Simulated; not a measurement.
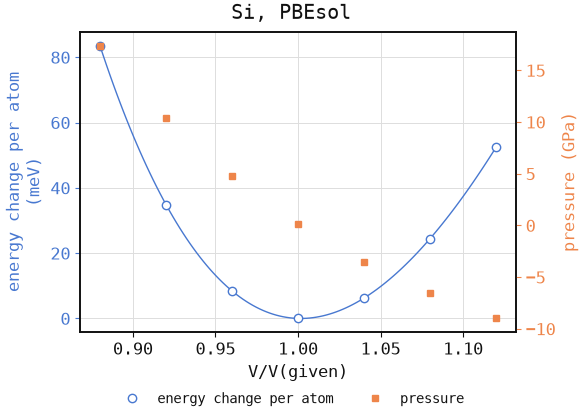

How it was computed, with an electronic-structure code: plane-wave DFT, scalar-relativistic PAW made under PBE with cores redone for the functional, no dispersion; the given relaxed cell is scaled uniformly, energy at zero smearing counts from the unscaled cell, pressure at the given Fermi-Dirac smearing is positive in compression. Level: PBEsol, no spin polarisation.

- wave cutoff: 420 eV
- smearing width: 0.1 eV
- k mesh: 16×16×16

Structure:
```
Si
1.0
    -1.52721    1.52721    1.52721
     1.52721   -1.52721    1.52721
     1.52721    1.52721   -1.52721
Si
1
Direct
  0.00000 0.00000 0.00000
```

Caption: Energy change per atom and pressure against V/V(given) for Si, space group Im-3m (No. 229).

V(given) is 14.25 Å³/atom.

A third-order Birch–Murnaghan fit gives V0 = 14.27 Å³/atom, B0 = 102 GPa and B′ = 4.1. The energy change per atom is 83.57 meV at V/V(given) 0.88 and 52.47 meV at 1.12; the lowest computed point is at V/V(given) 1.00 (0.00 meV), in a single well. The pressure falls from 17.39 GPa at V/V(given) 0.88 to −9.00 GPa at 1.12, and changes sign near 1.00.

One of the inputs:
```
crystal:
  lattice:
    - [-1.5065653845, 1.5065653845, 1.5065653845]
    - [1.5065653845, -1.5065653845, 1.5065653845]
    - [1.5065653845, 1.5065653845, -1.5065653845]
  atoms:
    - { symbol: Si, position: [0.0, 0.0, 0.0] }
hamiltonian:
  xc: pbesol
  pseudopotentials:
    kind: paw
    paw:
      Si: "pseudopotentials/Si.paw"
basis:
  ecutwfc: 420
  fft_grid_basis: typed
kpoints:
  mp_grid: { grid: [16, 16, 16], shift: [0, 0, 0] }
magnetization:
  spin_polarized: false
scf:
  occupations: { method: fermi_dirac, width: 0.1 }
  lower_state_search: "off"
output:
  stress: true
```

Run times: 7 timed runs behind this (PBEsol equation of state) took 0.49 to 0.65 s of wall time each (median 0.5 s), on 2 threads (processor not recorded). The program was a development build.
